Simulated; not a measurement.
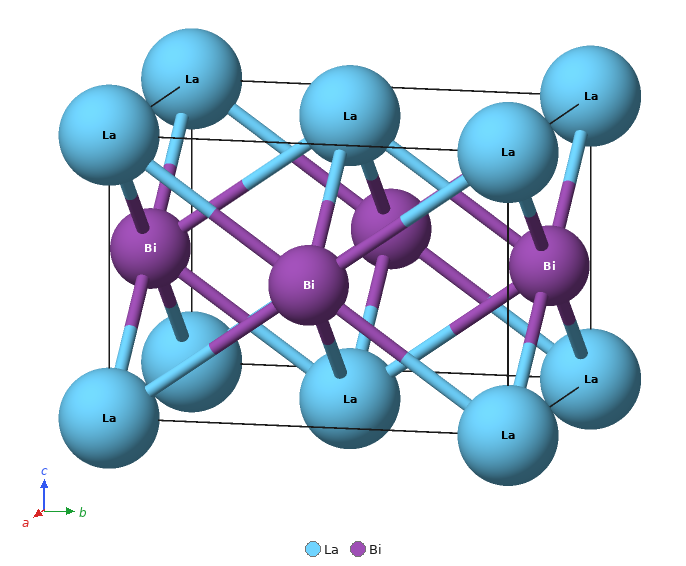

Shown here is a ball-and-stick view of the crystal, taken slightly off an axis. The conventional unit cell is drawn as a box. Cell: a = 5.07 Å, b = 6.17 Å, c = 4.31 Å, α = 90.00°, β = 90.00°, γ = 90.00°.

The initial geometry was a random cell made by a generator, so it need not be a real form of the compound. Earlier steps of the study may have refined or changed the cell and positions. It went into a calculation with the program.

In words:

Answer. Its composition is LaBi. The space group is Cmmm (No. 65); the lattice is base-centred orthorhombic. It has 4 atoms to the cell (2 La, 2 Bi). La bonds to eight Bi in a distorted cubic arrangement at about 3.3 to 3.8 Å. Bi bonds to eight La in a distorted cubic arrangement at about 3.3 to 3.8 Å. The bonds build a three-dimensional framework.

Level of theory and settings: unnamed code, DFT PBE, scalar-relativistic, plane waves, PAW, a cutoff energy of 420 eV, k-points about 0.12 Å⁻¹ apart, Gaussian smearing of 0.1 eV, no spin polarisation.

How large a gap does the method give, if there is one?

Answer. No gap: in this calculation bands cross the Fermi level.

What charge does Bader's analysis assign to each element?

Answer. La +1.23 e; Bi -1.23 e.

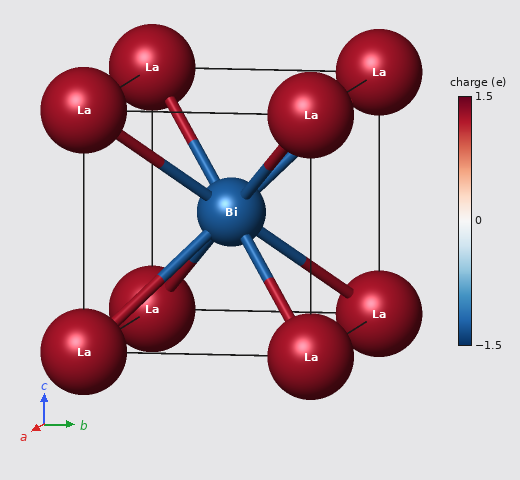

The atoms coloured by those charges. The run's cell of 2 atoms is drawn, so axes and origin can differ from the first picture.

Is this an equilibrium geometry for the method given?

Answer. Yes. All forces vanish to within 0.01 eV/Å. The pressure is 0.0 GPa, close to zero.

Timing: the PBE single point behind this (2 atoms in its input) took 72 s of wall time on one thread of Arm Neoverse V2, with a peak memory of 0.81 GiB. Launch command: `dft run input.yaml --threads 1 --pin off --max-ram 2560MiB --backend cpu --events-out ev --progress --plain --runs-dir out`. The host was shared, so the time is rough. The program was a development build.
